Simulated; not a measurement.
System: NaGdS₂, space group R-3m (No. 166) (cell built by us, not taken from a database).

Structure:
```
CELL_PARAMETERS angstrom
2.00894 1.15986 6.62515
-2.00894 1.15986 6.62515
0.00000 -2.31972 6.62515
ATOMIC_POSITIONS crystal
Na 0.50000 0.50000 0.50000
Gd 0.00000 0.00000 0.00000
S 0.25639 0.25639 0.25639
S 0.74361 0.74361 0.74361
```

Calculation: plane-wave density functional theory, PAW datasets, Gaussian smearing 0.05 eV: magnetic starts at the geometry given; energies counted from the first row's state on a like mesh; signs (u up, d down) over the magnetic atoms in order. Level: PBE, collinear spin. Hubbard U_eff: Gd 5 eV.

```
            setting   value
            PAW set  soft_2
        wave cutoff  420 eV
k mesh of first row   8×8×8
```

Key: 1 = ferromagnetic (signs u); 2 = no spin polarisation; 3 = small parallel starting moments (signs u).

What does the calculation give for the energy relative to the first start of each magnetic start?

Among these starts the lowest are no. 1 and no. 3, which are equal within what the calculation resolves; no. 2 is 2572 meV/atom higher.

```
magnetic start  energy relative to the first start (meV/atom)  largest moment (μB)  pressure (GPa)  gap on the k mesh (eV)
         no. 1                                              0                6.975            0.84                   1.950
         no. 2                                           2572                0.000            0.43                   0.000
         no. 3                                              0                6.975            0.84                   1.951
```

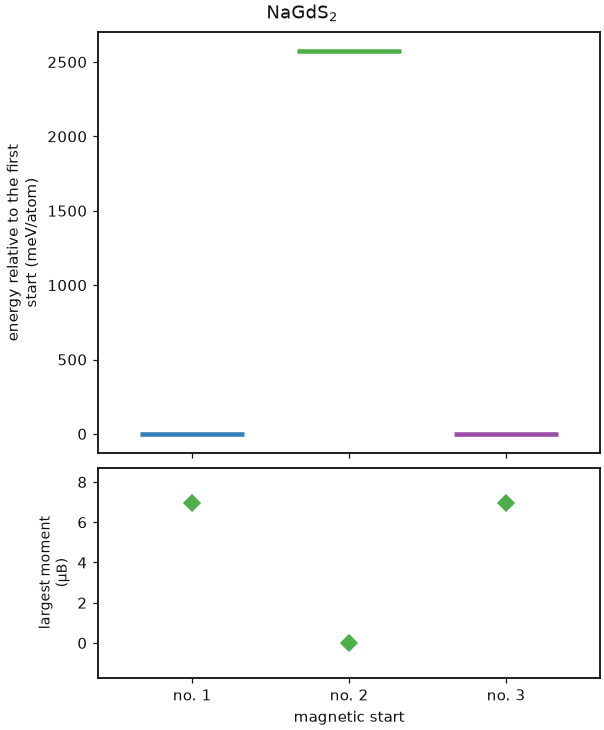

Wall-clock times with 4 atoms in the input, where recorded: PBE+U single point (2 runs), 6.1 to 11 s each; PBE+U fixed-volume relaxation, 38 s. They ran on 4 threads of Arm Neoverse V1. Launch command: `dft run input.yaml --threads 4 --pin off --max-ram 9216MiB --backend cpu --events-out ev --progress --plain --runs-dir out`. This isn't a like-for-like benchmark. The hosts were shared, so the times are rough. The program was a development build.
